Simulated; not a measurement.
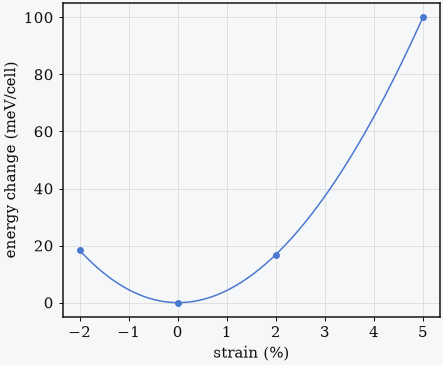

Plotted: energy change against strain.

Computed with an electronic-structure code: a free-standing sheet under strain in its plane, atoms relaxed at each strain, energy counts from the given unstrained cell, stress is positive in compression, the sheet is isolated along c, plane waves with PAW datasets, Γ-centred k mesh. Level: PBE with D3(BJ), no spin polarisation.

**For which of these solids was it computed?**
A. HfO₂, P-6m2 (No. 187), strain kind along x
B. Ti₂C, P-3m1 (No. 164), strain kind biaxial
C. CdTe, P3m1 (No. 156), strain kind along x

A, HfO₂: energy change from 0 meV/cell to 100 meV/cell. The others give: Ti₂C, energy change from 0 meV/cell to 343 meV/cell; CdTe, energy change from 0.00 meV/cell to 37.37 meV/cell.

For CdTe, limits of the calculation: xc potential rough in thin density.

For HfO₂, limits of the calculation: xc potential rough in thin density.

For Ti₂C, limits of the calculation: no spin polarisation, a magnetic state may lie lower; xc potential rough in thin density.

Wall-clock times with 2 to 3 atoms in the input: PBE+D3(BJ) cell relaxation (3 runs), 31 s to 2.2 min each; PBE+D3(BJ) relaxation (11 runs), 22 s to 2.9 min each. They ran on one thread of various AMD EPYC and Intel Xeon processors. Each time covers all that its run computed. The hosts were shared, so the times are rough. The program was a development build.
